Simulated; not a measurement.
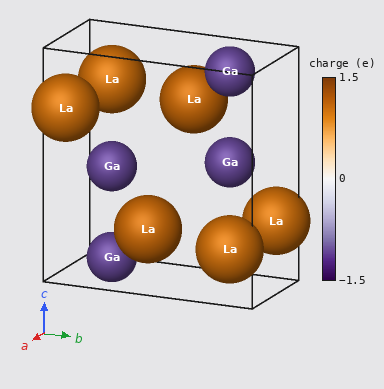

Structure drawing (spheres-only), viewed slightly off an axis. Lines trace the edges of the simulation cell. The atoms of this LaGa cell are coloured by their Bader charge.

Setup: DFT, PAW plane waves, PBE; a basis cut at 420 eV, an 8×8×5 k-point grid, Fermi-Dirac smearing of 0.1 eV, no spin polarisation.

> Which element is the most positive, and which the most negative?

Most positive: La; most negative: Ga. Charges: about La +1.0 to +1.1 e; Ga -1.1 e.

Shown is a generated cell, made by putting these elements into a known structure type (the compound may or may not exist in this form), as it stood before any relaxation. It went into a calculation with the program.

The run behind this (8 atoms in its input) took 2.9 min (wall time) on one thread (processor not recorded). The program was a development build.
